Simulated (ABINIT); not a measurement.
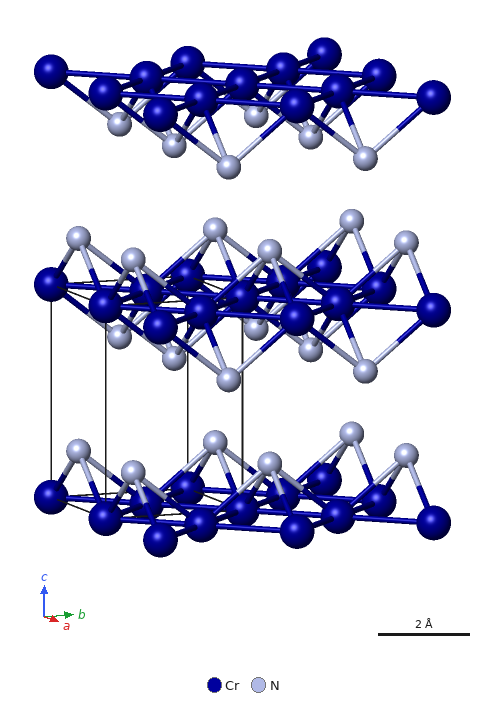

**Figure 1.** The input geometry (ball-and-stick view of the cell of the calculation, repeated 2 × 2 × 2, seen slightly off an axis). An atom can appear more than once, as a periodic image.

## Optical-spectrum calculation, with input and output: CrN

System: CrN (P4/nmm, 4 atoms in the cell).
Method: Kohn-Sham DFT of a periodic cell, LDA, PseudoDojo NC SR LDA v0.4.1 standard (ABINIT 10.8.3).

The structure was built on a prototype by a generator; it need not be a known phase.

Input file
```
# Datasets
ndtset 3

# Pseudopotentials
pp_dirpath "./"
pseudos "Cr.upf, N.upf"

# Structure
acell 3*1.0 Angstrom
rprim
     3.2425834300     0.0000000000     0.0000000000
     0.0000000000     3.2425834300     0.0000000000
     0.0000000000     0.0000000000     4.7477614200
ntypat 2
znucl 24 7
natom 4
typat 1 1 2 2
xred
            0.0            0.0            0.0
            1/2            1/2            0.0
            1/2            0.0   0.2670000000
            0.0            1/2   0.7330000000

# Plane-wave basis
ecut 47.0

# k points
ngkpt 8 8 8
nshiftk 1
shiftk 0.5 0.5 0.5
istwfk *1

# Exchange and correlation
ixc 7

# Bands and occupations
occopt 3
tsmear 0.00183747

# Spin
nsppol 2
spinat
     0.0000000000     0.0000000000     3.0000000000
     0.0000000000     0.0000000000     3.0000000000
     0.0000000000     0.0000000000     0.0000000000
     0.0000000000     0.0000000000     0.0000000000

# SCF cycle
nstep 75

# Output
iomode 3
prteig 0
prtebands 0

# Dataset 1: ground state
nband1 25
tolvrs1 1.0e-12
prtden1 1
prtwf1 0
kptopt1 1

# Dataset 2: empty bands at fixed density
iscf2 -3
getden2 1
nband2 29
nbdbuf2 4
tolwfr2 1.0e-12
nstep2 120
prtden2 0
kptopt2 1

# Dataset 3: wave functions and velocity matrix elements in the full zone
optdriver3 8
wfk_task3 "wfk_optic_fullbz"
getwfk3 2
nband3 25
kptopt3 1
prtevk3 1
inclvkb3 2
```

Machine: 1 thread of Arm Neoverse V1, 24 GiB of memory available, shared host.

Run as:
```bash
abinit run.abi > log 2>&1
```

Output
```
.Version 10.8.3 of ABINIT
--- !ERROR
message: |
    A valid wfk_task must be specified when optdriver= 8 , Received: wfk_optic_fullbz
...
```

What the run reported

| quantity | value |
| --- | --- |
| outcome | refused by the program |
| space group (tolerance 0.01 Å) | P4/nmm (129) |

Diagnosis

Some settings of this run were drawn to be unusual or wrong (wfk_task3 set to "wfk_optic_fullbz" (from "wfk_optics_fullbz")). The program refused the input: “A valid wfk_task must be specified when optdriver= 8 , Received: wfk_optic_fullbz”

Cost: the ABINIT run behind this (4 atoms in its input) lasted 0.23 s of wall time on one thread of Arm Neoverse V1. The machine was shared with other jobs.
